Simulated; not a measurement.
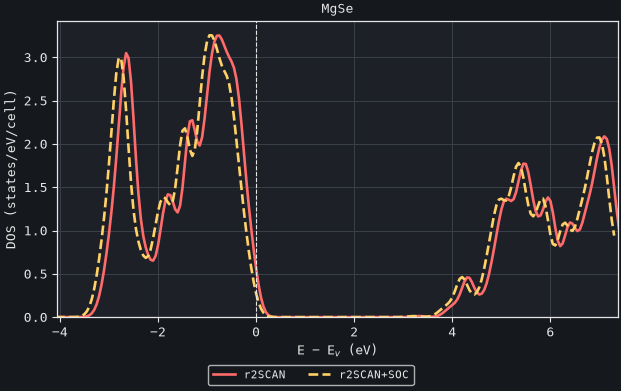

Total densities of states of MgSe, space group F-43m, 2 atoms in the cell, zincblende type, by two methods on the same cell. The curves are built from the levels of the k mesh with Gaussians 0.3 eV wide, which also blur the band edges. Each is counted from its own valence-band top.

What changes from one method to the other?

Answer. r2SCAN gives a gap of 3.33 eV and r2SCAN+SOC gives a gap of 3.21 eV. In the window shown, the tallest filled peak lies at −0.7 eV in r2SCAN and −0.9 eV in r2SCAN+SOC.

Settings. r2SCAN: DFT, r2SCAN, plane waves, PAW, no spin polarisation, 8×8×8 k mesh, 500 eV cutoff. r2SCAN+SOC: DFT, r2SCAN with spin-orbit coupling, plane waves, PAW, 8×8×8 k mesh, 500 eV cutoff.

Time and hardware: of two timed runs behind this, the shorter took 2.6 s of wall time and the longer 22 s, on 2 threads of AMD EPYC 7R13 (Zen 3), plus one NVIDIA H100 GPU for one of the runs. Shared hosts; development build.
